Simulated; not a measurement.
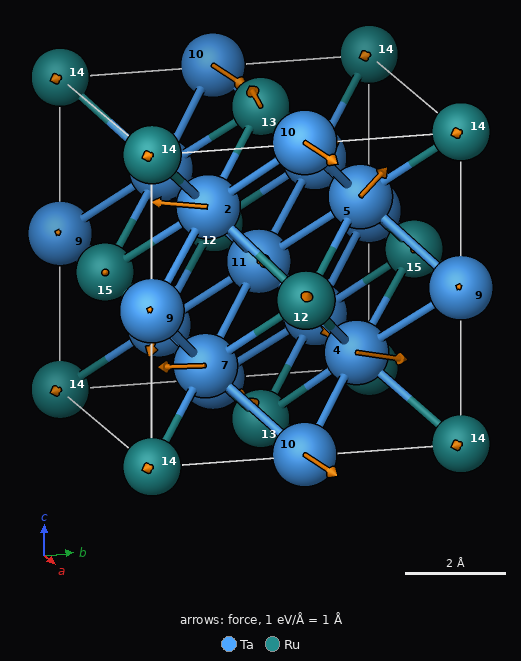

Starting geometry of crystalline Ta$_{11}$Ru$_{4}$ (a generated structure, set up in P1) (coarse preliminary run) with the computed forces as orange arrows. The picture is a ball-and-stick view of the cell of the calculation, seen slightly off an axis.

Case: 1 of 12 Ta atoms taken out at random.

These are results of DFT PBE, scalar-relativistic, plane waves, PAW, not measurements. Set-up: plane-wave cutoff 420 eV; k-point mesh 2 × 2 × 2; occupations gaussian; smearing width 0.1 eV; mesh shifted by (0.5, 0.5, 0.5); no spin polarisation; cell and atoms relaxed; force threshold 0.04 eV/Å; at most 50 steps.

What follows when this structure is relaxed?

Answer. It isn't relaxed: the largest force vector, on a Ta atom, is 1.34 eV/Å. The atoms end up moving mostly along the starting forces (cosine between the two patterns 0.94). After 3 accepted moves (5 points after the start) the energy has fallen by 0.401 eV per cell of the calculation. Largest force component: 1.2 eV/Å at the start, 0.0016 eV/Å at the end. The pressure goes from −4.04 to 0.00 GPa. The line search rejected the trial step at point 1 of the run, counted from 0. The SCF was repeated once at an unchanged geometry on a basis and grid sized afresh for the cell, which shifted the energy by 1.8 meV per cell of the calculation at most. A Ta atom moves most relative to the cell: 0.11 Å along [−1 3 −1]. By element the largest moves are Ta 0.11 Å, Ru 0.05 Å. The drawn cell changes as follows: a = b = c 6.464 → 6.410 Å (−0.8 %); the volume changes by −2.5 %. Some distances before and after: Ta–Ta 3.295 → 3.149 Å, Ta–Ta 3.246 → 3.149 Å, Ta–Ta 3.170 → 3.261 Å, Ru–Ta 2.733 → 2.819 Å. The space group (tolerance 0.01 Å) goes from P1 (No. 1) to Pm-3m (No. 221). Cost: 42 s on 4 threads of Intel(R) Xeon(R) Platinum 8259CL CPU @ 2.50GHz (Skylake/Cascade Lake), with other jobs on the host, peak memory 0.98 GiB.

Limits of the set-up: the k-point mesh may be coarse for a cell with partly filled bands.
